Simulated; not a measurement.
GdSi

Input file:

```
crystal:
  lattice:
    - [7.9878796117, 0.0, 0.0]
    - [0.0, 3.8790164706, 0.0]
    - [0.0, 0.0, 5.7615192983]
  atoms:
    - { symbol: Gd, position: [0.8206781681, 0.25, 0.1148026172], spin: 7.0 }
    - { symbol: Gd, position: [0.3206781681, 0.25, 0.3851973828], spin: 7.0 }
    - { symbol: Gd, position: [0.1793218319, 0.75, 0.8851973828], spin: -7.0 }
    - { symbol: Gd, position: [0.6793218319, 0.75, 0.6148026172], spin: -7.0 }
    - { symbol: Si, position: [-0.0358548676, 0.25, 0.6254361174] }
    - { symbol: Si, position: [0.4641451324, 0.25, 0.8745638826] }
    - { symbol: Si, position: [1.0358548676, 0.75, 0.3745638826] }
    - { symbol: Si, position: [0.5358548676, 0.75, 0.1254361174] }
basis:
  ecutwfc: 420
  ecutrho_ratio: 4
kpoints:
  mp_grid: { grid: [4, 8, 6] }
hamiltonian:
  xc: pbe
scf:
  occupations: { method: gaussian, width: 0.05 }
output:
  forces: true
  stress: true
  eigenvalues: true
  populations: true
  write_density: true
  write_potential: true
  elf: true
  volumetric_format: npy
magnetization:
  spin_polarized: true
```

Run with:

```sh
dft run input.yaml --threads 4 --pin off --max-ram 8192MiB --backend cpu --events-out ev --progress --plain --runs-dir out
```

Below, planes, directions and counts refer to the cell of the magnetic structure (a = 3.88 Å, b = 5.76 Å, c = 7.99 Å, α = 90.00°, β = 90.00°, γ = 90.00°).

Space group Pnma (the run itself found Pmc21); started from the FeB prototype; the SCF solution may not be the lowest one; the program warned that another magnetic order may lie lower; spin-polarised.

Computed with an electronic-structure code, DFT PBE, scalar-relativistic, plane waves, PAW.

In a PAW calculation such maps are meaningful between the atoms, not at the nuclei.

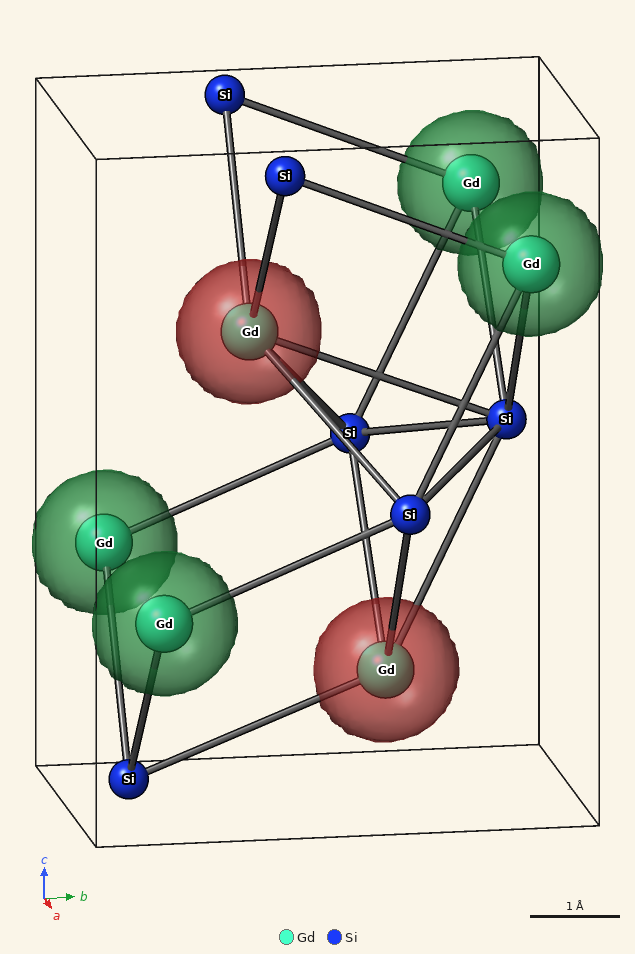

Figure 1. Isosurfaces of the magnetisation density (up minus down) at +0.4 (green) and −0.4 e/Å³ (red), seen slightly off an axis. Sticks mark near contacts.

**Where is the spin, and how is it ordered?**

The largest spin moments sit on Gd: +7.0 μB (×2) and −7.0 μB (×2) in one cell of 8 atoms: antiferromagnetic in this solution, which needn't be the ground state, with every nearest magnetic neighbour opposed. The cell of the calculation (8 atoms) carries 0.0 μB of net spin moment.

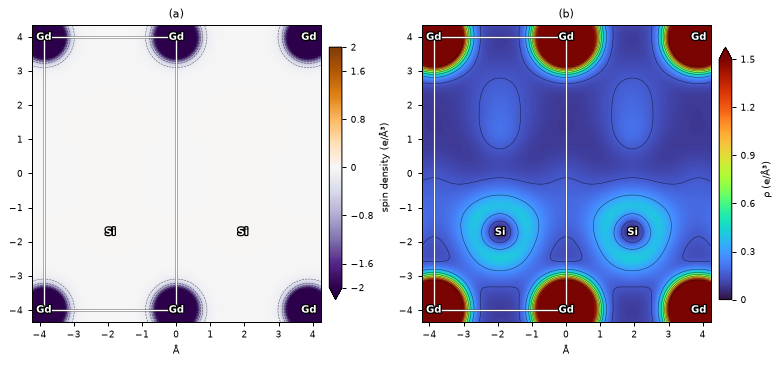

Figure 2. (a) spin density; (b) valence charge density (pseudo) on the (010) plane of the cell of the magnetic structure.

**Describe what can be read from this map.**

The section cuts through Gd and Si sites. Gd–Si (2.99 Å): ρ at the midpoint is about 0.2 e/Å³. Between the atoms the lowest density in this plane is 0.08 e/Å³.

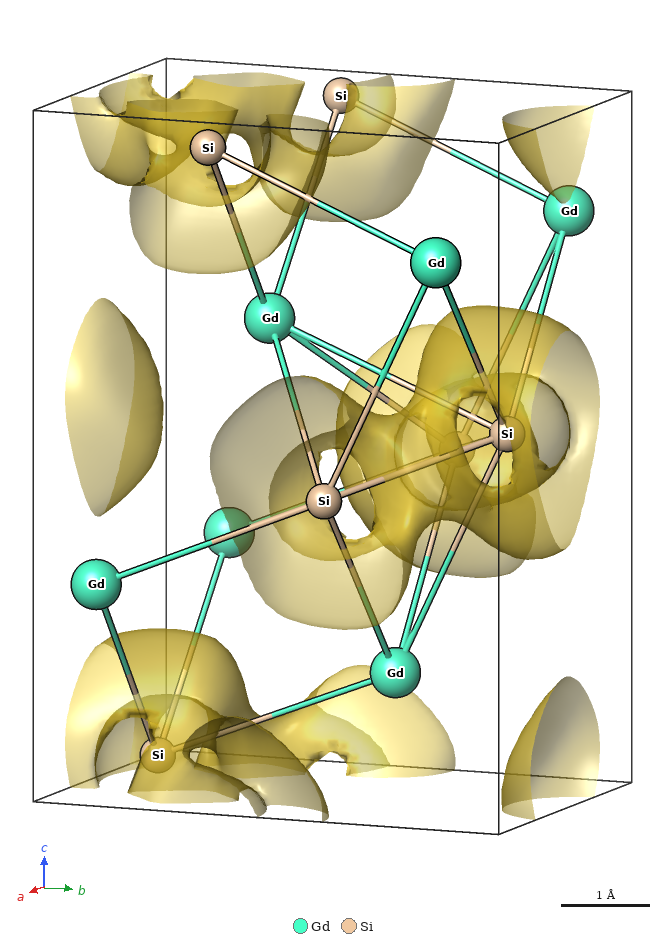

Figure 3. Isosurface of the ELF at 0.7 (yellow), seen slightly off an axis. Core shells and regions of very low density are left out. Sticks mark near contacts.

**Describe the localisation domains.**

At this value the surface marks out channels that run through the cell in one direction, counted in one cell of 8 atoms. Any copies at cell faces, edges or corners count once. Along the contacts the grid gives the following. Si–Si (2.49 Å): the ELF peaks at about 0.80 between the atoms. Gd–Si (2.99 Å): the ELF peaks at about 0.75 in the valence shell of Si, 1.0 Å from its nucleus, and drops to about 0.15 between the two atoms.

Cost: the PBE single point behind this (8 atoms in its input) took 91 s of wall time on 4 threads of Arm Neoverse V1, with a peak memory of 1.4 GiB. The host was shared with other jobs. The program was a development build.
